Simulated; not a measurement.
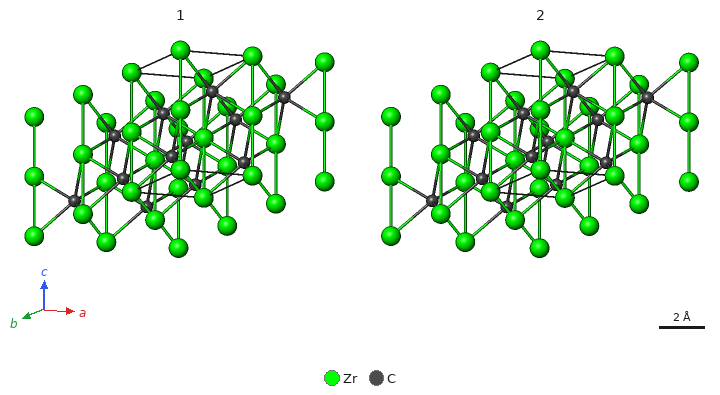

Two geometries of a crystal of ZrC (built on the NiAs type): one is the relaxed structure, the other was perturbed away from it. A ball-and-stick model of the cell of the calculation, repeated 2 × 3 × 1 with one cell outlined, seen from a free direction.

All numbers below come from an electronic-structure code, DFT PBEsol, scalar-relativistic, plane waves, PAW. Set-up: plane-wave cutoff 420 eV; k-point mesh 12 × 12 × 6; occupations gaussian; smearing width 0.05 eV; no spin polarisation.

Which is the distorted one, and what does the distortion cost?

Answer. Structure 2 is the perturbed one. The cell is strained by +3.0 % along a and none across it (volume +3.0 %), the atoms keeping their fractional coordinates. No relaxation follows. Near-neighbour distances before and after: C–Zr 2.381 → 2.381 to 2.415 Å. The space group (tolerance 0.01 Å) goes from P6_3/mmc (No. 194) to Cmcm (No. 63). The energy rises by 13.3 meV per atom. Pressure: 0.0 GPa before, −5.4 GPa after. The principal stresses (compression positive) are −1.6 GPa along c, −4.2 GPa along [1 2 0], −10.3 GPa along a. The forces stay under 0.01 eV/Å. It is metallic before and after.

Wall-clock times with 4 atoms in the input: PBEsol single point, 4.3 s; PBEsol elastic-constant run, 75 s. They ran on 4 threads (processor not recorded). Launch command: `dft run input.yaml --threads 4 --pin off --max-ram 4096MiB --backend cpu --events-out ev --progress --plain --runs-dir out`. The times give a sense of scale, and aren't a controlled comparison. The program was a development build.
